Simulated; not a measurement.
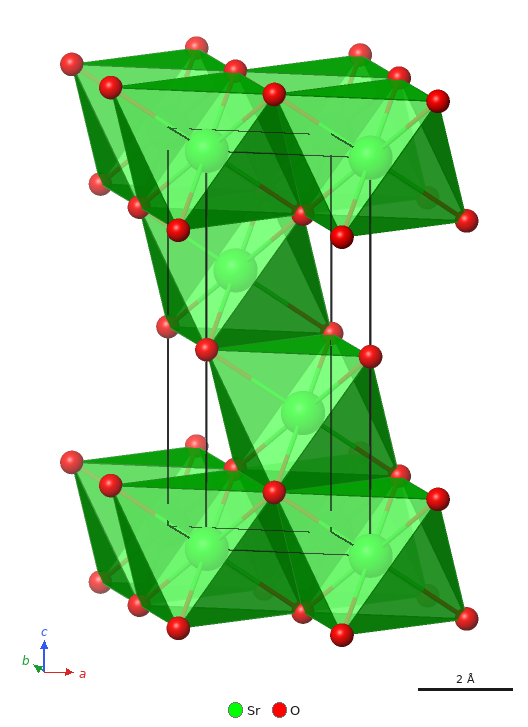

Crystal structure, polyhedral style, seen slightly off an axis. One conventional unit cell is framed, with atoms on its boundary repeated. Some atoms of the next cells are drawn as well.

SrO, space group R-3m (No. 166), a = 3.649 Å, b = 3.649 Å, c = 8.580 Å, α = 90.00°, β = 90.00°, γ = 120.00°. The model was built from a structure type filled with these elements by a generator (whether the compound takes this form wasn't checked). The cell was then strained or its atoms displaced on purpose. It was run through an electronic-structure code as a DFT input.

This one geometry was computed with an electronic-structure code (DFT, plane waves, PAW) at three levels of theory: r2SCAN, HSE06 and PBE. It was relaxed with r2SCAN and then strained.

### Which level gives the highest pressure at this volume, and what does that say about its equilibrium volume?

Highest: PBE (5.9 GPa), which points to the largest equilibrium volume. Lowest, with the smallest volume: r2SCAN (4.1 GPa) and HSE06 (3.7 GPa). Levels within 0.5 GPa of each other can't be told apart.

### How does the band gap change with the level of theory?

PBE: a gap of 3.23 eV, indirect; r2SCAN: a gap of 3.72 eV, indirect; HSE06: a gap of 4.72 eV, indirect.

### Collect the results in a table.

| level | cutoff (eV) | k-mesh of the run's cell | gap (eV) | pressure (GPa) |
| --- | --- | --- | --- | --- |
| r2SCAN | 500 | 8×8×8 | 3.72 | 4.1 |
| HSE06 | 420 | 6×6×6 | 4.72 | 3.7 |
| PBE | 420 | 8×8×8 | 3.23 | 5.9 |

Gaps are taken on the k-mesh, the band path or extra points of each run.

Wall-clock times with 2 atoms in the input: PBE single point, 1.1 s; r2SCAN single point, 3 s; HSE06 single point, 27 s. They ran on 2 threads (processor not recorded). Launch command: `dft run input.yaml --threads 2 --pin off --max-ram 2211MiB --backend cpu --events-out ev --progress --plain --runs-dir out`. This isn't a like-for-like benchmark. The program was a development build.
